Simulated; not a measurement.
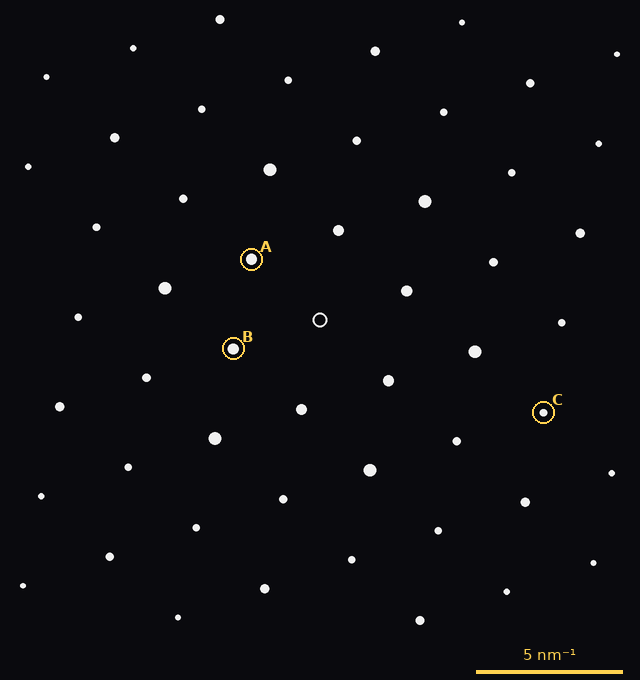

Kinematic zone-axis pattern, calculated for 200 keV electrons with B = 0.5 Å². The zone axis points towards the electron source and the pattern is seen from the source side.

Yb, space group P6_3/mmc (No. 194), a = 3.68 Å, c = 6.08 Å (hexagonal axes). Structure: the end point of a relaxation at fixed volume with DFT r2SCAN, scalar-relativistic, plane waves, PAW; the starting structure was generated, so it need not be a known form of this composition.

```json
{"atom": "Yb", "site": "2d", "symmetry": "-6m2", "x": "0.3333", "y": "0.6667", "z": "0.7500"}
```

Spot A is indexed -1 1 0 and spot B -1 0 0.

What are the indices of the remaining marked spot?

Answer. C = −2A − B = 3 -2 0 (d = 1.204 Å).

Which zone axis is this?

Answer. The cross product of A and B is parallel to [001]; every spot obeys hu + kv + lw = 0.

What are the spacings of A and B and the angle between them?

Answer. d(A) = 3.187 Å, d(B) = 3.187 Å, and the angle is 60.0°.

Cost: the r2SCAN fixed-volume relaxation behind this (2 atoms in its input) took 65 s (wall time) on 2 threads (processor not recorded). The program was a development build.
